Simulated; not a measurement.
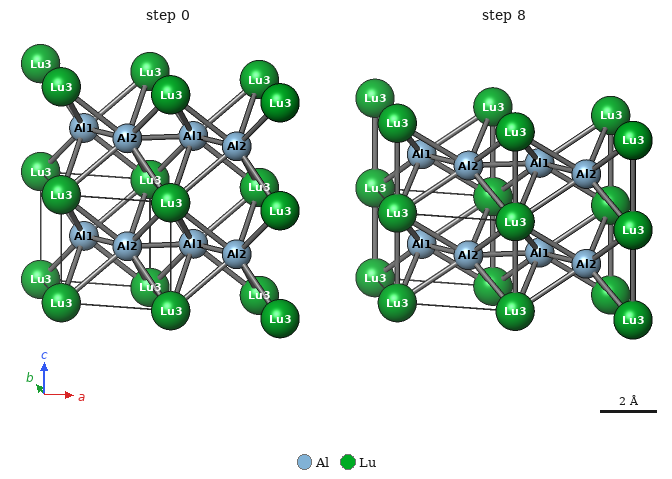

The structure of crystalline LuAl2 (a generated structure, set up in P6/mmm) before (left) and after (right) a relaxation, at one scale.

A ball-and-stick model of the cell of the calculation, repeated 2 × 1 × 2 with one cell outlined, seen slightly off an axis.

The calculation used an electronic-structure code, DFT, PAW plane waves, PBEsol.

Input
```yaml
crystal:
  lattice:
    - [4.175611, 0.0, 0.0]
    - [-2.087806, 3.616186, 0.0]
    - [0.0, 0.0, 3.96055]
  atoms:
    - { symbol: Al, position: [0.3333, 0.6667, 0.5] }
    - { symbol: Al, position: [0.6666, 0.3333, 0.5] }
    - { symbol: Lu, position: [0.0, 0.0, 0.0] }
  symmetry: { tolerance: 0.0003 }
kpoints:
  mp_grid: { grid: [5, 5, 5], shift: [0, 0, 0] }
magnetization:
  spin_polarized: false
scf:
  occupations: { method: methfessel_paxton, width: 0.05 }
hamiltonian:
  pseudopotentials: { kind: paw }
  xc: pbesol
basis:
  ecutwfc: "58.8 Ry"
output:
  forces: true
  stress: true
  eigenvalues: true
relax:
  max_steps: 40
  cell: {}
```

Command:
```bash
dft run input.yaml --threads 1 --pin off --max-ram 2560MiB --backend cpu --events-out ev --progress --plain --runs-dir out
```

> Summarise the run.

The atoms keep their places relative to the cell (all moves are under 0.005 Å). The volume changes by −3.5 %, with a = b 4.176 → 4.499 Å (+7.7 %), c 3.961 → 3.291 Å (−16.9 %). Among the contacts that change: Lu3–Lu3 3.961 → 3.291 Å, Al1–Al2 2.411 → 2.597 Å, Al1–Lu3 3.120 → 3.075 Å. The space group stays P6/mmm (No. 191). After 6 accepted moves (8 points after the start) the energy has fallen by 0.444 eV per cell of the calculation. All forces vanish by symmetry, so only the cell relaxes. Pressure: 3.54 GPa at the start and 0.01 GPa at the end. The line search rejected the trial step at point 5 of the run, counted from 0. At 1 point the geometry stayed and the basis and grid were re-selected for the new cell (energy shift of less than 0.05 meV per cell of the calculation at most each time). The run took 15 s on 1 thread of Intel(R) Xeon(R) 6975P-C (Granite Rapids) (shared host), peak memory 0.47 GiB.
